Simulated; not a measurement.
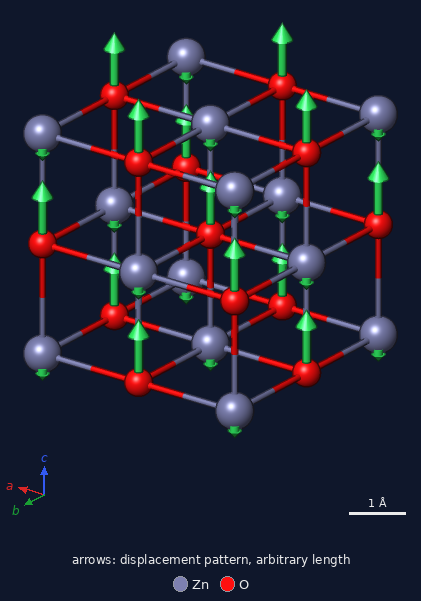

The lowest optical mode of solid ZnO (a generated structure), space group Fm-3m (No. 225), at the zone centre. Displacements are drawn as green arrows; their common scale and sign are arbitrary. The picture is a ball-and-stick view of the conventional cell (4 times the calculation's cell), seen from a free direction. Lengths and directions refer to the drawn axes.

Level of theory: DFT PBE, scalar-relativistic, plane waves, PAW.

Input file:
```yaml
crystal:
  lattice:
    - [0.0, 2.1649716767, 2.1649716767]
    - [2.1649716767, 0.0, 2.1649716767]
    - [2.1649716767, 2.1649716767, 0.0]
  atoms:
    - { symbol: Zn, position: [0.0, 0.0, 0.0] }
    - { symbol: O, position: [0.5, 0.5, 0.5] }
basis:
  ecutwfc: 420
kpoints:
  mp_grid: { grid: [12, 12, 12] }
hamiltonian:
  xc: pbe
scf:
  occupations: { method: fixed }
output:
  eigenvalues: true
phonons:
  method: dfpt
  dielectric: true
  rigid_motions: translations
  eigenvectors: true
  qmesh: [4, 4, 4]
  temperatures: { t_max: 1000, t_step: 100 }
  qpath:
    path:
      - [[0.0, 0.0, 0.0], [0.5, 0.0, 0.5], [0.625, 0.25, 0.625]]
      - [[0.375, 0.375, 0.75], [0.0, 0.0, 0.0], [0.5, 0.5, 0.5], [0.5, 0.25, 0.75], [0.5, 0.0, 0.5]]
    npoints: 8
```

Launched with:
```bash
dft run input.yaml --threads 1 --pin off --max-ram 2560MiB --backend cpu --events-out ev --progress --plain --runs-dir out
```

Frequencies are those without the non-analytic (LO–TO) term.

Question: Is this crystal at a minimum with respect to the drawn distortion?

Answer: Yes: this softest mode has a real frequency, and so have all others here. That speaks for this wave vector alone: the rest of the zone isn't judged here. This is the T₁u mode (triply degenerate; one member of the set is drawn) at 204 cm⁻¹, the only optical level, infrared-active by symmetry. The O sublattice moves against the Zn sublattice, along c; it stretches short O–Zn bonds (2.16 Å); the kinetic energy is shared as O 80 %, Zn 20 %. Its infrared intensity is 32 (D/Å)²/amu for the set. The value is the transverse one; the longitudinal partner lies at 494 cm⁻¹.

Timing: the PBE phonon run behind this took 7.9 min on one thread of Arm Neoverse V1, with a peak memory of 1.4 GiB. The host was shared, and the program was a development build.
